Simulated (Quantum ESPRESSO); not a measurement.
## Projected density-of-states run of CuS (part 3 of 3)

Continued. System: CuS (P-6m2, 2 atoms in the cell). Method: Kohn-Sham DFT of a periodic cell, PBE, DFT+U, SSSP 1.3 efficiency PBE, spin-polarised (Quantum ESPRESSO 7.5); cutoff 748.31 eV, 3×3×3 k-mesh, Gaussian smearing of 0.05 eV, collinear spins. The structure was built on a prototype by a generator; it need not be a known phase.

Geometry of the input (Å; fractional positions):
```
3.4355  0.0000  0.0000
-1.7178  2.9753  0.0000
0.0000  0.0000  3.3529
Cu 0.0000  0.0000  0.0000
S  0.6667  0.3333  0.5000
```

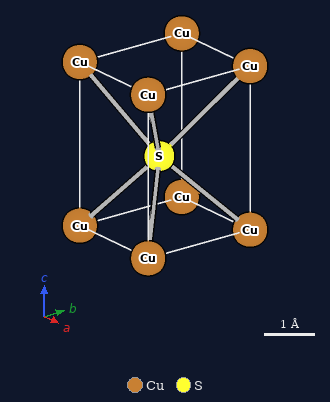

The structure (ball-and-stick view of the cell of the calculation, seen slightly off an axis).

**What the program printed, continued**
```
     iteration # 51     ecut=    55.00 Ry     beta= 0.30
     Davidson diagonalization with overlap
     ethr =  2.09E-08,  avg # of iterations =  2.1

     total energy              =    -237.10860565 Ry
     estimated scf accuracy    <       0.00000198 Ry

     total magnetization       =     0.85 Bohr mag/cell
     absolute magnetization    =     0.89 Bohr mag/cell

     iteration # 52     ecut=    55.00 Ry     beta= 0.30
     Davidson diagonalization with overlap
     ethr =  1.16E-08,  avg # of iterations =  2.0

     total energy              =    -237.10860704 Ry
     estimated scf accuracy    <       0.00000043 Ry

     total magnetization       =     0.85 Bohr mag/cell
     absolute magnetization    =     0.88 Bohr mag/cell

     iteration # 53     ecut=    55.00 Ry     beta= 0.30
     Davidson diagonalization with overlap
     ethr =  2.54E-09,  avg # of iterations =  2.0

     Magnetic moment per site  (integrated on atomic sphere of radius R)
     atom   1 (R=0.312)  charge=  9.7346  magn=  0.1304
     atom   2 (R=0.312)  charge=  4.4358  magn=  0.6019

     End of self-consistent calculation

     =================== HUBBARD OCCUPATIONS ===================
     ------------------------ ATOM    1 ------------------------
     Tr[ns(  1)] (up, down, total) =   4.96781  4.89121  9.85902
     Atomic magnetic moment for atom   1 =   0.07660
     SPIN  1
     eigenvalues:
       0.991  0.991  0.995  0.995  0.995
     eigenvectors (columns):
      -0.000 -0.000  0.001 -0.000 -1.000
       0.965 -0.261  0.000  0.000 -0.000
      -0.261 -0.965  0.000  0.000  0.000
      -0.000  0.000  0.937 -0.350  0.001
      -0.000  0.000  0.350  0.937  0.000
     occupation matrix ns (before diag.):
       0.995  0.000 -0.000 -0.000 -0.000
       0.000  0.991  0.000  0.000  0.000
      -0.000  0.000  0.991  0.000  0.000
      -0.000  0.000  0.000  0.995 -0.000
      -0.000  0.000  0.000 -0.000  0.995
     SPIN  2
     eigenvalues:
       0.959  0.959  0.989  0.989  0.995
     eigenvectors (columns):
       0.000  0.000  0.000 -0.000 -1.000
       0.344 -0.939  0.000  0.000  0.000
       0.939  0.344 -0.000 -0.000  0.000
      -0.000  0.000 -0.171  0.985 -0.000
       0.000 -0.000 -0.985 -0.171 -0.000
     occupation matrix ns (before diag.):
       0.995 -0.000 -0.000  0.000  0.000
      -0.000  0.959 -0.000  0.000 -0.000
      -0.000 -0.000  0.959 -0.000  0.000
       0.000  0.000 -0.000  0.989 -0.000
       0.000 -0.000  0.000 -0.000  0.989

     Number of occupied Hubbard levels =    9.8590

 ------ SPIN UP ------------

          k = 0.0000 0.0000 0.0000 (  1605 PWs)   bands (ev):

    -6.7823   2.2442   2.3604   2.3606   3.1036   3.1043   5.4991   7.0673
     7.0681   9.2308  14.5623  15.4140  15.4141  20.8853  21.5832  21.7124
    21.7129  25.6645

          k = 0.0000 0.0000 0.3415 (  1593 PWs)   bands (ev):

    -6.1018   1.0287   2.5289   2.5293   2.7912   2.7916   3.7000   7.2846
     7.2855  12.3011  15.5233  16.6919  16.6921  18.8263  18.8265  20.7307
    22.2311  22.8062

          k = 0.0000 0.3849 0.0000 (  1605 PWs)   bands (ev):

    -5.9898   1.2683   2.3690   2.4954   2.9330   3.0300   4.2553   5.8070
     6.9702  11.0831  13.8176  16.3858  16.6086  18.7093  21.2576  22.0282
    22.8885  24.9577

          k = 0.0000 0.3849 0.3415 (  1589 PWs)   bands (ev):

    -5.5836   1.3028   2.2150   2.2662   2.9624   3.1522   3.9745   5.0154
     6.9494  10.8624  13.3856  15.7058  16.9697  19.0514  20.8740  21.3006
    26.1785  26.9032

          k = 0.0000 0.3849-0.3415 (  1589 PWs)   bands (ev):

    -5.5836   1.3028   2.2150   2.2663   2.9624   3.1522   3.9745   5.0153
     6.9494  10.8624  13.3856  15.7058  16.9697  19.0514  20.8740  21.3006
    26.1785  26.9032

          k = 0.3333 0.1925 0.0000 (  1605 PWs)   bands (ev):

    -5.9898   1.2685   2.3693   2.4954   2.9329   3.0296   4.2555   5.8064
     6.9702  11.0835  13.8176  16.3860  16.6088  18.7091  21.2572  22.0282
    22.8885  24.9580

          k = 0.3333 0.1925 0.3415 (  1589 PWs)   bands (ev):

    -5.5836   1.3030   2.2152   2.2658   2.9625   3.1521   3.9746   5.0156
     6.9488  10.8625  13.3858  15.7056  16.9698  19.0516  20.8739  21.3007
    26.1786  26.9030

          k = 0.3333 0.1925-0.3415 (  1589 PWs)   bands (ev):

    -5.5836   1.3030   2.2152   2.2658   2.9625   3.1521   3.9746   5.0156
     6.9488  10.8625  13.3858  15.7056  16.9698  19.0516  20.8739  21.3007
    26.1786  26.9029

          k = 0.3333 0.5774 0.0000 (  1584 PWs)   bands (ev):

    -5.5166   1.1884   2.2650   2.3160   2.8300   3.3242   3.6144   3.9651
     7.6907  14.1266  14.4312  15.3289  16.0989  18.7567  19.6097  20.6278
    20.6660  29.2967

          k = 0.3333 0.5774 0.3415 (  1587 PWs)   bands (ev):

    -5.2243   1.2193   1.6342   2.4844   2.9252   3.5654   3.8904   5.5180
     5.6598  10.2664  11.4679  16.6192  17.9506  18.9687  21.8940  25.0215
    25.6023  26.8074

          k = 0.3333 0.5774-0.3415 (  1587 PWs)   bands (ev):

    -5.2243   1.2193   1.6342   2.4844   2.9252   3.5654   3.8904   5.5180
     5.6597  10.2664  11.4679  16.6192  17.9506  18.9687  21.8940  25.0215
    25.6023  26.8074

          k = 0.3333-0.1925 0.0000 (  1605 PWs)   bands (ev):

    -5.9898   1.2684   2.3695   2.4954   2.9330   3.0294   4.2554   5.8066
     6.9702  11.0834  13.8176  16.3860  16.6087  18.7092  21.2573  22.0282
    22.8885  24.9579

          k = 0.3333-0.1925 0.3415 (  1589 PWs)   bands (ev):

    -5.5836   1.3030   2.2152   2.2657   2.9625   3.1521   3.9746   5.0156
     6.9490  10.8625  13.3857  15.7057  16.9698  19.0515  20.8739  21.3007
    26.1785  26.9031

          k = 0.3333-0.1925-0.3415 (  1589 PWs)   bands (ev):

    -5.5836   1.3030   2.2152   2.2657   2.9625   3.1521   3.9746   5.0156
     6.9490  10.8625  13.3857  15.7057  16.9698  19.0515  20.8739  21.3007
    26.1786  26.9031

 ------ SPIN DOWN ----------

          k = 0.0000 0.0000 0.0000 (  1605 PWs)   bands (ev):

    -6.1325   2.2997   2.5667   2.5669   3.5334   3.5341   6.0434   7.8159
     7.8173   9.4208  14.7924  15.7482  15.7483  20.8936  21.7120  22.3120
    22.3129  25.8550

          k = 0.0000 0.0000 0.3415 (  1593 PWs)   bands (ev):

    -5.3923   1.2498   2.7878   2.7880   3.1474   3.1481   3.8740   8.0976
     8.0992  12.5212  15.7807  17.0310  17.0311  19.2409  19.2413  20.9390
    22.3356  22.9766

          k = 0.0000 0.3849 0.0000 (  1605 PWs)   bands (ev):

    -5.2912   1.5683   2.5963   2.8266   3.1248   3.4601   4.5707   6.4887
     7.5359  11.3109  14.0899  16.7294  16.9029  19.0696  21.8176  22.2317
    23.2689  25.1105

          k = 0.0000 0.3849 0.3415 (  1589 PWs)   bands (ev):

    -4.8255   1.6199   2.5604   2.7436   3.1166   3.3101   4.3264   5.4579
     7.6862  11.0730  13.6354  15.9456  17.1890  19.4446  21.4635  21.5721
    26.5537  27.2830

          k = 0.0000 0.3849-0.3415 (  1589 PWs)   bands (ev):

    -4.8255   1.6199   2.5605   2.7436   3.1165   3.3101   4.3264   5.4579
     7.6862  11.0730  13.6354  15.9456  17.1890  19.4446  21.4635  21.5721
    26.5537  27.2830

          k = 0.3333 0.1925 0.0000 (  1605 PWs)   bands (ev):

    -5.2911   1.5679   2.5963   2.8261   3.1249   3.4607   4.5703   6.4897
     7.5359  11.3104  14.0901  16.7290  16.9026  19.0700  21.8183  22.2315
    23.2690  25.1104

          k = 0.3333 0.1925 0.3415 (  1589 PWs)   bands (ev):

    -4.8255   1.6197   2.5600   2.7442   3.1165   3.3101   4.3261   5.4574
     7.6874  11.0728  13.6352  15.9459  17.1890  19.4441  21.4636  21.5719
    26.5534  27.2834

          k = 0.3333 0.1925-0.3415 (  1589 PWs)   bands (ev):

    -4.8255   1.6197   2.5600   2.7442   3.1165   3.3101   4.3261   5.4574
     7.6874  11.0728  13.6352  15.9459  17.1890  19.4441  21.4636  21.5719
    26.5534  27.2834

          k = 0.3333 0.5774 0.0000 (  1584 PWs)   bands (ev):

    -4.7795   1.4579   2.5823   2.7295   3.2615   3.4978   4.0433   4.2111
     8.2874  14.3447  14.8993  15.6233  16.3479  19.1539  19.9752  20.8516
    20.9601  29.7041

          k = 0.3333 0.5774 0.3415 (  1587 PWs)   bands (ev):

    -4.4348   1.7369   1.9373   2.7555   3.0711   3.9423   4.2077   5.9007
     6.1878  10.4163  11.6448  17.0817  18.4255  19.2601  22.2118  25.4139
    26.1363  27.1507

          k = 0.3333 0.5774-0.3415 (  1587 PWs)   bands (ev):

    -4.4348   1.7369   1.9373   2.7555   3.0711   3.9424   4.2077   5.9007
     6.1878  10.4163  11.6448  17.0817  18.4255  19.2601  22.2118  25.4139
    26.1363  27.1507

          k = 0.3333-0.1925 0.0000 (  1605 PWs)   bands (ev):

    -5.2911   1.5680   2.5963   2.8262   3.1248   3.4605   4.5705   6.4893
     7.5359  11.3107  14.0900  16.7292  16.9027  19.0698  21.8180  22.2316
    23.2690  25.1105

          k = 0.3333-0.1925 0.3415 (  1589 PWs)   bands (ev):

    -4.8255   1.6198   2.5602   2.7440   3.1165   3.3101   4.3262   5.4575
     7.6869  11.0729  13.6353  15.9458  17.1890  19.4443  21.4636  21.5719
    26.5535  27.2833

          k = 0.3333-0.1925-0.3415 (  1589 PWs)   bands (ev):

    -4.8255   1.6198   2.5602   2.7440   3.1165   3.3101   4.3262   5.4575
     7.6869  11.0729  13.6353  15.9458  17.1890  19.4443  21.4636  21.5719
    26.5535  27.2833

     the Fermi energy is     7.5017 ev

!    total energy              =    -237.10860741 Ry
     estimated scf accuracy    <       0.00000004 Ry
     smearing contrib. (-TS)   =      -0.00014428 Ry
     internal energy E=F+TS    =    -237.10846313 Ry

     The total energy is F=E-TS. E is the sum of the following terms:
     one-electron contribution =     -48.66310066 Ry
     hartree contribution      =      42.79047705 Ry
     xc contribution           =     -53.08250362 Ry
     ewald contribution        =     -88.39753837 Ry
     Hubbard energy            =       0.03526794 Ry
     one-center paw contrib.   =     -89.79106547 Ry

     total magnetization       =     0.85 Bohr mag/cell
     absolute magnetization    =     0.89 Bohr mag/cell

     convergence has been achieved in  53 iterations

     Forces acting on atoms (cartesian axes, Ry/au):

     atom    1 type  1   force =     0.00000797   -0.00000466   -0.00000216
     atom    2 type  2   force =    -0.00000797    0.00000466    0.00000216

     Total force =     0.000013     Total SCF correction =     0.000064
     SCF correction compared to forces is large: reduce conv_thr to get better values

=------------------------------------------------------------------------------=
   JOB DONE.
=------------------------------------------------------------------------------=
```

**File projwfc.out**
```
This program is part of the open-source Quantum ESPRESSO suite
     for quantum simulation of materials; please cite
         "P. Giannozzi et al., J. Phys.:Condens. Matter 21 395502 (2009);
         "P. Giannozzi et al., J. Phys.:Condens. Matter 29 465901 (2017);
         "P. Giannozzi et al., J. Chem. Phys. 152 154105 (2020);
          URL
     in publications or presentations arising from this work. More details at

     ./tmp/pwscf.save/
     file Cu.paw.z_11.ld1.psl.v1.0.0-low.upf: wavefunction(s)  4S 3D renormalized

     IMPORTANT: XC functional enforced from input :
     Exchange-correlation= PBE
                           (   1   4   3   4   0   0   0)
     Any further DFT definition will be discarded
     Please, verify this is what you really want

     G-vector sticks info
     --------------------
     sticks:   dense  smooth     PW     G-vecs:    dense   smooth      PW
     Sum        1285     649    199                36163    12845    2183

     Using Slab Decomposition

     Optimized tetrahedron method (read from file)
     [opt_tetra]  Optimized tetrahedron method is used.

     Calling projwave ....

  Problem Sizes
  natomwfc =           13
  nbnd     =           18
  nkstot   =          126
  npwx     =         1605
  nkb      =           36

     Atomic states used for projection
     (read from pseudopotential files):

     state #   1: atom   1 (Cu ), wfc  1 (l=0 m= 1)
     state #   2: atom   1 (Cu ), wfc  2 (l=1 m= 1)
     state #   3: atom   1 (Cu ), wfc  2 (l=1 m= 2)
     state #   4: atom   1 (Cu ), wfc  2 (l=1 m= 3)
     state #   5: atom   1 (Cu ), wfc  3 (l=2 m= 1)
     state #   6: atom   1 (Cu ), wfc  3 (l=2 m= 2)
     state #   7: atom   1 (Cu ), wfc  3 (l=2 m= 3)
     state #   8: atom   1 (Cu ), wfc  3 (l=2 m= 4)
     state #   9: atom   1 (Cu ), wfc  3 (l=2 m= 5)
     state #  10: atom   2 (S  ), wfc  1 (l=0 m= 1)
     state #  11: atom   2 (S  ), wfc  2 (l=1 m= 1)
     state #  12: atom   2 (S  ), wfc  2 (l=1 m= 2)
     state #  13: atom   2 (S  ), wfc  2 (l=1 m= 3)

[... projections at each k point ...]
Lowdin Charges:

     Atom #   1: total charge =  11.1932, s =  0.4277, p =  0.9955, d =  9.7700,
                 spin up      =   5.6263, s =  0.2033,
                 spin up      =   5.6263, p =  0.4914, pz=  0.1742, px=  0.1585, py=  0.1587,
                 spin up      =   5.6263, d =  4.9316, dz2=  0.9932, dxz=  0.9789, dyz=  0.9800, dx2-y2=  0.9901, dxy=  0.9895,
                 spin down    =   5.5668, s =  0.2244,
                 spin down    =   5.5668, p =  0.5041, pz=  0.1817, px=  0.1612, py=  0.1612,
                 spin down    =   5.5668, d =  4.8384, dz2=  0.9927, dxz=  0.9430, dyz=  0.9428, dx2-y2=  0.9798, dxy=  0.9801,
                 polarization =   0.0595, s = -0.0211, p = -0.0126, d =  0.0932,
     Atom #   2: total charge =   5.7654, s =  1.6166, p =  4.1489, d =  0.0000,
                 spin up      =   3.1476, s =  0.8116,
                 spin up      =   3.1476, p =  2.3360, pz=  0.7583, px=  0.7814, py=  0.7963,
                 spin up      =   3.1476, d =  0.0000, dz2=  0.0000, dxz=  0.0000, dyz=  0.0000, dx2-y2=  0.0000, dxy=  0.0000,
                 spin down    =   2.6178, s =  0.8050,
                 spin down    =   2.6178, p =  1.8128, pz=  0.6466, px=  0.5852, py=  0.5810,
                 spin down    =   2.6178, d =  0.0000, dz2=  0.0000, dxz=  0.0000, dyz=  0.0000, dx2-y2=  0.0000, dxy=  0.0000,
                 polarization =   0.5298, s =  0.0066, p =  0.5232, d =  0.0000,
     Spilling Parameter:   0.0024

=------------------------------------------------------------------------------=
   JOB DONE.
=------------------------------------------------------------------------------=
```

**Key numbers**

| quantity | value |
| --- | --- |
| outcome | converged |
| space group (tolerance 0.01 Å) | P-6m2 (187) |
| electrons treated | 17 |
| free energy | −3226.0269 eV |
| Fermi energy | 7.502 eV |
| gap on the k-point mesh | none (metallic) |
| net moment of the cell | 0.85 μB |
| integrated absolute moment | 0.89 μB |
| largest force (length of the vector) | under 0.001 eV/Å |
| hardware | 1 thread of Arm Neoverse V2, 24 GiB of memory available, shared host |
| wall time | 2.1 min |
| peak memory | 0.17 GiB |

Notes on the run: SCF correction compared to forces is large. Points of doubt noted for this run: coarse mesh. The k-point mesh is coarse for a cell of this size, so the results may not be converged.
